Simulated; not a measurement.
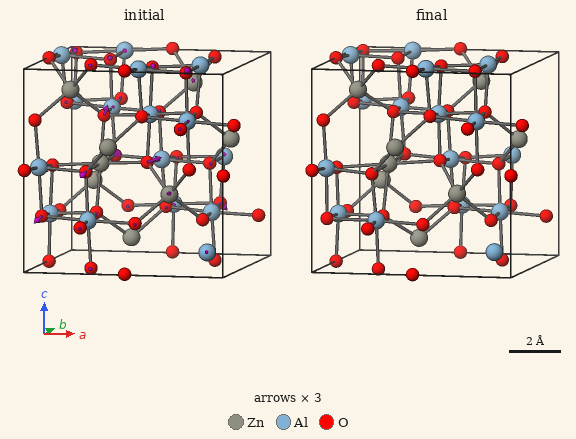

The structure of a defect cell of composition Zn$_{8}$Al$_{16}$O$_{32}$ before (left) and after (right) a relaxation, at one scale. The purple arrows give the displacements, magnified 3 times.

The picture is a ball-and-stick view of the cell of the calculation (origin shifted), seen from a free direction.

Method: DFT, PBEsol, PAW, plane waves. Settings: plane-wave cutoff 420 eV; k-point mesh 1 × 1 × 1; mesh shifted by (0.25, 0.25, 0.25); no spin polarisation; atoms relaxed in a fixed cell; force threshold 0.03 eV/Å; at most 80 steps.

**Describe what moved and what it gained.**

Over 3 accepted moves (4 points after the start) the energy falls by 3.143 eV per cell of the calculation. Largest force component: 3.7 eV/Å at the start, 0.0087 eV/Å at the end. 1 step only repeated the SCF at the same geometry. The atom that moves furthest is an O atom (0.21 Å roughly along [2 1 1]). Largest moves by element: O 0.21 Å, Zn 0.06 Å, Al 0.06 Å. The cell doesn't change. Near-neighbour distances that change, for instance: Al–O 2.008 → 1.807 Å, O–Zn 1.881 → 2.072 Å, O–Zn 1.904 → 2.073 Å, Al–O 1.845 → 2.009 Å. Among the angles between lasting bonds that change: O–Al–O 81.8° → 91.2°, Zn–O–Zn 123.0° → 114.1°, O–Al–O 82.9° → 91.2°. The run took 18 s on 8 threads of Arm Neoverse-V2, peak memory 1 GiB.

Limits of the set-up: the periodic images lie only 8.1 Å apart, so the values are limited by the cell's size.
